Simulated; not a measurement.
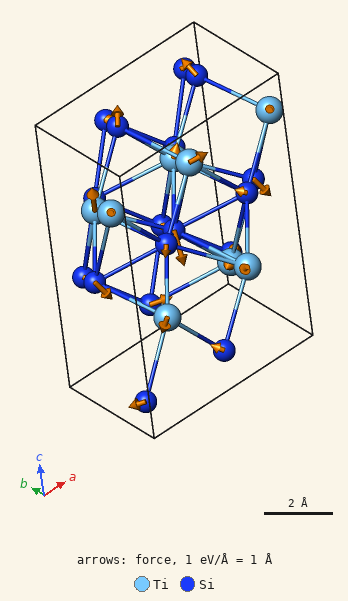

Starting geometry of crystalline Ti7Si16 (a generated structure, set up in P1) (coarse preliminary run) with the computed forces as orange arrows. A ball-and-stick model of the cell of the calculation, reduced to other axes (origin shifted), seen slightly off an axis. Lengths and directions refer to the drawn axes.

Case: 1 of 8 Ti atoms taken out at random.

All numbers below come from DFT PBE, scalar-relativistic, plane waves, PAW.

The input:
```yaml
crystal:
  lattice:
    - [0.0, 0.0, -7.1584442808]
    - [-1.7738039275, -6.7803428759, -3.5792221404]
    - [-7.0952157102, 0.0, -3.5792221404]
  atoms:
    - { symbol: Ti, position: [0.2044456304, 0.7879463136, 0.0595748352] }
    - { symbol: Ti, position: [0.6986654507, 0.7939885594, 0.0531554502] }
    - { symbol: Ti, position: [0.4579269474, 0.7929376818, 0.5495739237] }
    - { symbol: Ti, position: [0.0488061309, 0.2082236261, 0.4486781069] }
    - { symbol: Ti, position: [0.5498293306, 0.2075038846, 0.4439175027] }
    - { symbol: Ti, position: [0.795917629, 0.2086107056, 0.9483834038] }
    - { symbol: Ti, position: [0.2918710854, 0.2059323227, 0.9497557881] }
    - { symbol: Si, position: [0.4579623806, 0.1188239157, 0.2215498718] }
    - { symbol: Si, position: [0.9596551091, 0.1154527703, 0.2182266115] }
    - { symbol: Si, position: [0.205211962, 0.1218108002, 0.7228401161] }
    - { symbol: Si, position: [0.7066980229, 0.1161783857, 0.7244882619] }
    - { symbol: Si, position: [0.7985197027, 0.8792916267, 0.2770593676] }
    - { symbol: Si, position: [0.2953334271, 0.8837366646, 0.2734785641] }
    - { symbol: Si, position: [0.5438142672, 0.8820115262, 0.7795307485] }
    - { symbol: Si, position: [0.0401285255, 0.8820873354, 0.7816645367] }
    - { symbol: Si, position: [0.6867397753, 0.5002491412, 0.3717273289] }
    - { symbol: Si, position: [0.186738233, 0.5027442144, 0.3736893478] }
    - { symbol: Si, position: [0.438096582, 0.4990185084, 0.8743862142] }
    - { symbol: Si, position: [0.9406211586, 0.4986477431, 0.8744516493] }
    - { symbol: Si, position: [0.5623363026, 0.5037705054, 0.1215554234] }
    - { symbol: Si, position: [0.0635424952, 0.5006080833, 0.1259953008] }
    - { symbol: Si, position: [0.3093536599, 0.4969551196, 0.625202519] }
    - { symbol: Si, position: [0.8180224317, 0.4952706264, 0.628124784] }
  symmetry: { detect: false }
basis:
  ecutwfc: 420
kpoints:
  mp_grid: { grid: [2, 2, 2], shift: [0.5, 0.5, 0.5] }
hamiltonian:
  xc: pbe
scf:
  occupations: { method: gaussian, width: 0.1 }
  lower_state_search: "off"
output:
  forces: true
  stress: true
  eigenvalues: true
relax:
  adjacent_minimum: "off"
  f_tol: 0.04
  max_steps: 50
  cell: { stress_tol: 0.3 }
```

Command:
```bash
dft run input.yaml --threads 4 --pin off --max-ram 9216MiB --backend cpu --events-out ev --progress --plain --runs-dir out
```

> Is this structure relaxed? If not, where do the atoms go?

It isn't relaxed: the largest force vector, on Si13, is 1.14 eV/Å. The final displacements follow the starting forces only in part (cosine between the two patterns 0.85). The largest move relative to the cell is that of Si13, 0.17 Å roughly along [0 1 −3]. Largest moves by element: Si 0.17 Å, Ti 0.09 Å. Cell: a 7.158 → 7.123 Å (−0.5 %), b 7.870 → 7.809 Å (−0.8 %), c 7.947 → 7.897 Å (−0.6 %), α 66.0° → 66.3°, β 63.2° → 63.6°, γ 62.9° → 63.1°. Volume −1.4 %. Among the contacts that change: Ti1–Si10 2.890 → 2.695 Å, Ti7–Si13 2.784 → 2.938 Å, Ti3–Si10 2.874 → 2.740 Å, Ti6–Si15 2.830 → 2.945 Å. The space group stays P1 (No. 1). Over 3 accepted moves (4 points after the start) the energy falls by 23.1 meV per atom. The largest force component goes from 1.1 to 0.04 eV/Å. The pressure goes from −0.35 to −0.03 GPa. The SCF was repeated once at an unchanged geometry on a basis and grid sized afresh for the cell, which shifted the energy by less than 0.05 meV per atom at most.

Limits of the set-up: the k-point mesh is coarse for a cell with partly filled bands.

Time and hardware: the PBE cell relaxation behind this (23 atoms in its input) took 36 s on 4 threads of Arm Neoverse V1, with a peak memory of 0.91 GiB. The host was shared with other jobs. The program was a development build.
